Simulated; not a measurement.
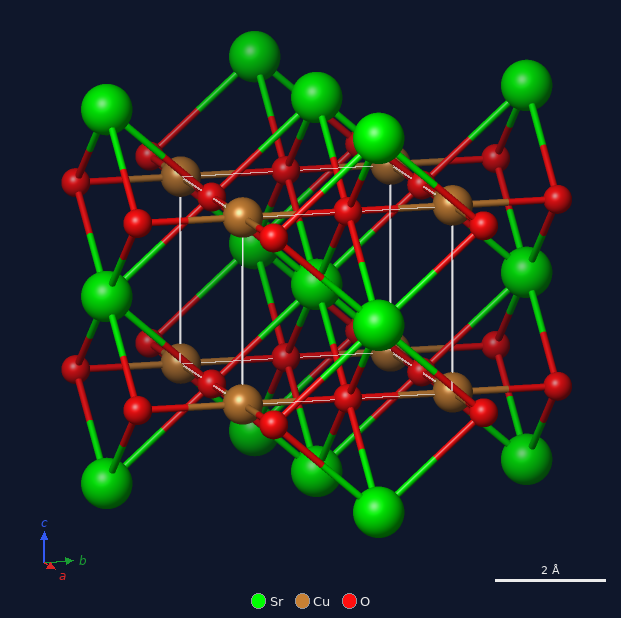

Structure drawing (ball-and-stick), viewed slightly off an axis. The frame is the conventional unit cell; atoms at its boundary are shown with their periodic copies. Atoms of adjacent cells appear where they bond to atoms in the box. Cell: a = 4.02 Å, b = 4.02 Å, c = 3.50 Å, α = 90.00°, β = 90.00°, γ = 90.00°.

The picture shows a generated cell, made by putting these elements into a known structure type (the compound may or may not exist in this form); the geometry isn't optimised. It was the input of a calculation with the program.

Question: Characterise what is shown.

Answer: Its composition is SrCuO2. The atoms follow space group P4/mmm (No. 123); the Bravais lattice is primitive tetragonal. Cell content: 1 Sr, 1 Cu, 2 O, that is 1 formula unit. Each Sr is bonded to eight O in a distorted cubic arrangement at about 2.7 Å. Each Cu has four O in a square planar arrangement at about 2.0 Å. Around each O lie four Sr and two Cu in a distorted octahedral arrangement (about 2.7 Å to Sr, 2.0 Å to Cu). With all bonds counted the structure is a three-dimensional framework. Leaving out the bonds to Sr, what remains is CuO2 layers parallel to (001).

The calculation used an electronic-structure code, DFT, PAW plane waves, r2SCAN+U, with a kinetic-energy cutoff of 500 eV, k-points about 0.36 Å⁻¹ apart, Fermi-Dirac smearing of 0.012 eV, U_eff = 4.45 eV on Cu d, collinear spins.

Question: Which atoms carry magnetic moments in this run, and how do they order?

Answer: The state reached is antiferromagnetic. Sizes: Cu 0.6 μB; net moment 0.0 μB in the run's cell of 8 atoms.

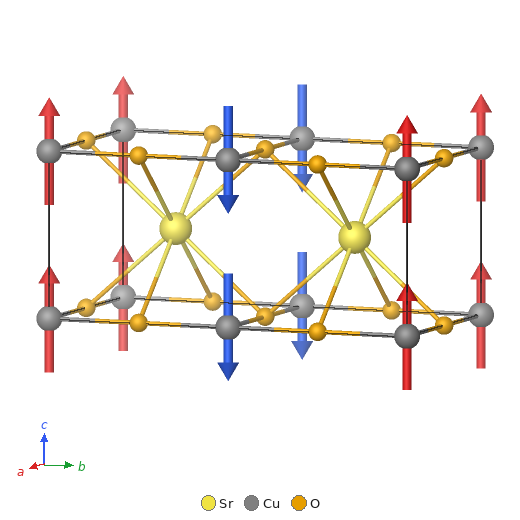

Site moments above 0.25 μB as arrows, small induced ones on non-metal atoms left out (red along the largest or up, blue against, purple across). The run's cell of 8 atoms is drawn, so axes and origin can differ from the first picture.

Question: Does it come out as a metal, or with a gap?

Answer: A semiconductor at this level, with a gap of 0.48 eV on the k-mesh.

Question: How are the electrons shared out in a Bader analysis?

Answer: Sr +1.60 e; Cu +1.02 e; O -1.31 e.

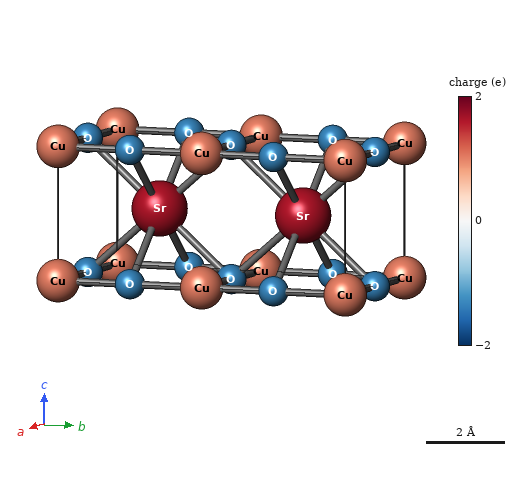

The atoms coloured by those charges. The run's cell of 8 atoms is drawn, so axes and origin can differ from the first picture.

Question: Does this geometry sit at a stationary point of the energy?

Answer: No. All forces vanish to within 0.01 eV/Å. The pressure is -6.7 GPa, so the cell would contract.

The run behind this (8 atoms in its input) took 85 s of wall time on one thread (processor not recorded). The program was a development build.
